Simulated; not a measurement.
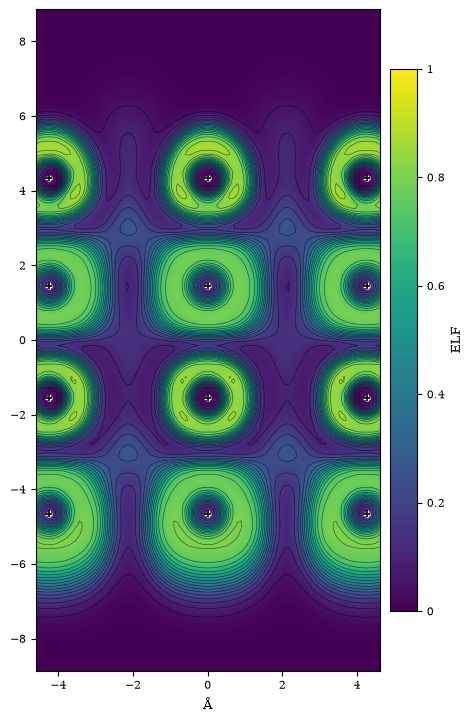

The ELF on a plane through atoms (crosses mark nuclei in the plane).

All numbers below come from DFT PBEsol, scalar-relativistic, plane waves, PAW.

Candidates:
A. LaSe (slab), a = 4.26 Å, b = 4.26 Å, c = 24.03 Å, α = 90.00°, β = 90.00°, γ = 90.00°. Built by placing these elements on a known structure type.
B. Hf (slab), a = 3.20 Å, b = 3.20 Å, c = 22.60 Å, α = 90.00°, β = 90.00°, γ = 120.00°. Not relaxed (largest force component 0.9 eV/Å).
C. YAu, a = 3.55 Å, b = 3.55 Å, c = 3.55 Å, α = 90.00°, β = 90.00°, γ = 90.00°. Space group Pm-3m; a generated structure, not necessarily the stable one; built by placing these elements on a known structure type.

Question: Which system is this?

Answer: Candidate A: LaSe on the (100) plane of the calculation cell, a cut from vacuum to vacuum, which holds Se and La. La–Se (2.89 Å): the ELF is about 0.25 at the midpoint (no shared electron pair shows on this line). La–Se (3.00 Å): the ELF is about 0.20 at the midpoint (no shared electron pair shows on this line).

Wall-clock times: PBEsol single point (2 runs, 2 to 4 atoms), 3.6 to 17 s each on 2 threads of Arm Neoverse V1; PBEsol relaxation (8 atoms), 2.5 min on 2 threads of Arm Neoverse V2. The times give a sense of scale, and aren't a controlled comparison. The hosts were shared with other jobs. The program was a development build.
